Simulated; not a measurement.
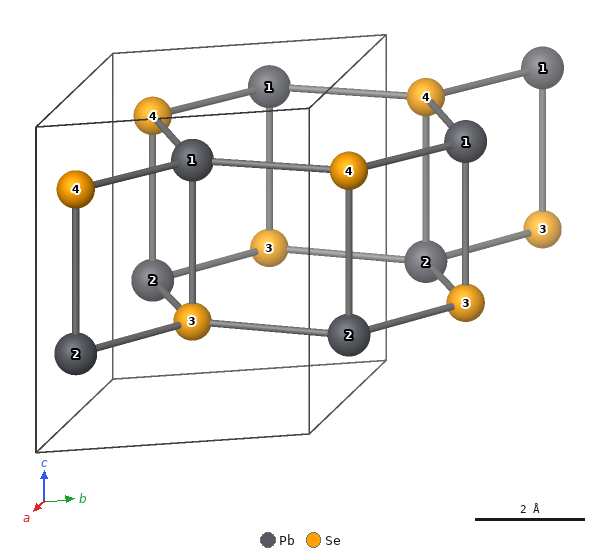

This is a crystal of PbSe (built on the wurtzite type) at its r2SCAN-relaxed geometry. Style: ball-and-stick. Shown: the cell of the calculation, repeated 2 × 2 × 1 with one cell outlined, slightly off an axis.

Computed with an electronic-structure code, DFT, HSE06, plane waves, PAW. Settings: plane-wave cutoff 420 eV; k-point mesh 6 × 6 × 4; occupations fixed; no spin polarisation.

Change: The cell is strained by +1.5 % along c and none across it (volume +1.5 %). The atoms were relaxed with r2SCAN under that strain, and this is a single point on that geometry.

The input:
```yaml
crystal:
  lattice:
    - [5.174144345, 0.0, 0.0]
    - [-2.5870721725, 4.4809404456, 0.0]
    - [0.0, 0.0, 6.3079965879]
  atoms:
    - { symbol: Pb, position: [0.3333333333, 0.6666666667, -0.075950822] }
    - { symbol: Pb, position: [0.6666666667, 0.3333333333, 0.424049178] }
    - { symbol: Se, position: [0.3333333333, 0.6666666667, 0.450950822] }
    - { symbol: Se, position: [0.6666666667, 0.3333333333, 0.950950822] }
kpoints:
  mp_grid: { grid: [6, 6, 4] }
  band_path:
    path:
      - [0.0, 0.0, 0.0]
      - [0.5, 0.0, 0.0]
      - [0.3333333333, 0.3333333333, 0.0]
      - [0.0, 0.0, 0.5]
      - [0.5, 0.0, 0.5]
      - [0.3333333333, 0.3333333333, 0.5]
    npoints: 1
hamiltonian:
  xc: hse06
scf:
  occupations: { method: fixed }
  n_extra_bands: 5
output:
  forces: true
  stress: true
  eigenvalues: true
  write_density: true
  write_potential: true
  elf: true
  volumetric_format: npy
```

Run as
```bash
dft run input.yaml --threads 4 --pin off --max-ram 4608MiB --backend cpu --events-out ev --progress --plain --runs-dir out
```

**What does the calculation give for the changed structure?**

Among the bonded contacts that change: Pb–Se 3.137 → 3.324 Å, Pb–Se 3.078 → 2.984 Å, Pb–Se 2.987 → 2.992 Å. The space group stays P6_3mc (No. 186). It costs 1.4 meV per atom. The pressure goes from 0.0 to −0.3 GPa. The principal stresses (compression positive) are −0.8 GPa along c and none across it. The forces stay under 0.01 eV/Å.

Drawn alike, the variant:

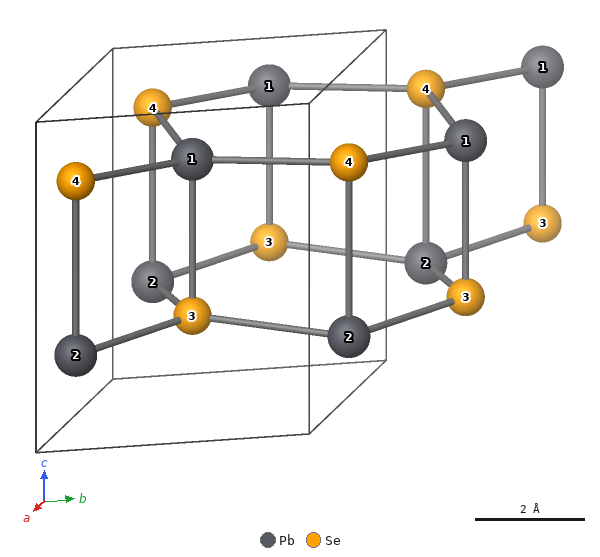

Of two timed runs behind this (HSE06 single point; inputs of 4 atoms), the shorter took 6.6 min of wall time and the longer 7.4 min, on 4 threads of Intel Xeon at 2.5 GHz (Skylake/Cascade Lake). The hosts were shared with other jobs. The program was a development build.
